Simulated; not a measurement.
Cell and atoms:

```xyz
8
Lattice="6.2547 0.0000 0.0000 0.0000 6.2547 0.0000 0.0000 0.0000 6.2547" Properties=species:S:1:pos:R:3 pbc="T T T"
Th    3.1273    0.0000    0.0000
Sb    0.0000    0.0000    0.0000
Th    3.1273    3.1273    3.1273
Sb    0.0000    3.1273    3.1273
Th    0.0000    0.0000    3.1273
Sb    3.1273    0.0000    3.1273
Th    0.0000    3.1273    0.0000
Sb    3.1273    3.1273    0.0000
```

**What crystal do these data define?**

The stoichiometry is ThSb. It belongs to space group Fm-3m (No. 225) and has a face-centred cubic lattice. In terms of structure types, this is rock salt (NaCl type). With Z = 4, the cell contains 4 Th, 4 Sb. Each Th has six Sb in an octahedral arrangement at 3.13 Å. Sb is surrounded by six Th in an octahedral arrangement at 3.13 Å. The bonds build a three-dimensional framework.

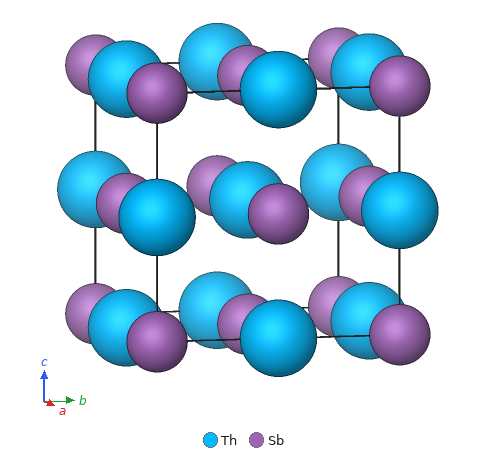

Spheres-only drawing of the structure, looking slightly off an axis. The parallelepiped is the conventional unit cell. Colours: thorium blue, antimony purple.

The structure comes from a structure type known for this compound. The cell was then strained or its atoms displaced on purpose. An electronic-structure calculation with the program was run on it.

Timing: a run of the HSE06 single point behind this (2 atoms in its input) took 45 s on 4 threads of Intel Xeon Platinum 8259CL (Skylake/Cascade Lake), with a peak memory of 2.2 GiB. Launch command: `dft run input.yaml --threads 4 --pin off --max-ram 8192MiB --backend cpu --events-out ev --progress --plain --runs-dir out`. The host was shared, so the time is rough. The program was a development build.
